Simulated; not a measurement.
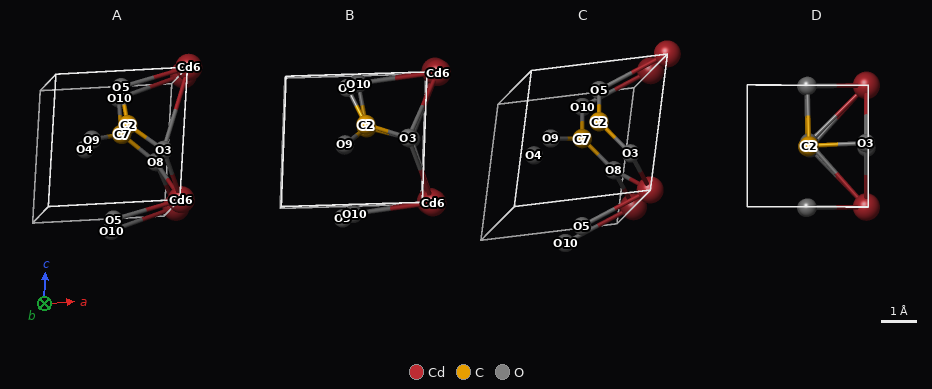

4 geometries from one relaxation of crystalline CdCO₃ (built on the KZnF3-221 type type), in shuffled order. The picture is a ball-and-stick view of the cell of the calculation, seen along the b axis.

Case: shaken.

Theory: DFT, PBEsol, plane waves, PAW. (plane-wave cutoff 420 eV; k-point mesh 6 × 4 × 6; occupations fermi dirac; smearing width 0.05 eV; no spin polarisation; cell and atoms relaxed; force threshold 0.01 eV/Å; at most 120 steps)

Q: Put them in the order of the run, from the start to the converged end.

A: D, B, A, C. They are steps 0, 6, 12, 33, at +1771 meV per atom, +608 meV per atom, +172 meV per atom relative to the last. After 27 accepted moves (33 points after the start) the energy has fallen by 1771 meV per atom. The largest force component goes from 2.8 to 0.00042 eV/Å. Pressure: 1.80 GPa at the start and 0.00 GPa at the end. The line search rejected the trial step at point 26 of the run, counted from 0. The SCF was repeated 5 times at an unchanged geometry on a basis and grid sized afresh for the cell, which shifted the energy by 75.8 meV per atom at most. The atom that moves furthest relative to the cell is an O atom (1.01 Å along [−3 1 2]). By element the largest moves are O 1.01 Å, C 0.94 Å, Cd 0.90 Å. The volume changes by +37.8 %, with a 3.492 → 3.986 Å (+14.2 %), b 6.864 → 7.971 Å (+16.1 %), c 3.511 → 3.986 Å (+13.5 %), α 89.8° → 104.7°, β 90.2° → 75.3°, γ 90.0° → 104.7°. Some distances before and after: Cd–O 2.330 → 4.432 Å, Cd–O 2.396 → 4.432 Å, Cd–O 2.454 → 4.432 Å, C–O 1.579 → 3.357 Å. New near contacts form: C–O (1.70 → 1.29 Å). Near contacts open: Cd–O (2.33 → 4.43 Å), Cd–O (2.34 → 3.40 Å), Cd–O (2.40 → 4.43 Å), Cd–O (2.44 → 3.40 Å). Among the angles between lasting bonds that change: O–Cd–O 122.8° → 86.1°, O–C–O 84.4° → 120.0°, O–Cd–O 120.8° → 86.1°. The space group (tolerance 0.01 Å) goes from P1 (No. 1) to R32 (No. 155).

Cost: the PBEsol relaxation behind this (10 atoms in its input) took 5.1 min (wall time) on 2 threads of Intel Xeon 6975P-C (Granite Rapids), with a peak memory of 0.67 GiB. Command: `dft run input.yaml --threads 2 --pin off --max-ram 2211MiB --backend cpu --events-out ev --progress --plain --runs-dir out`. The host was shared, so the time is rough. The program was a development build.
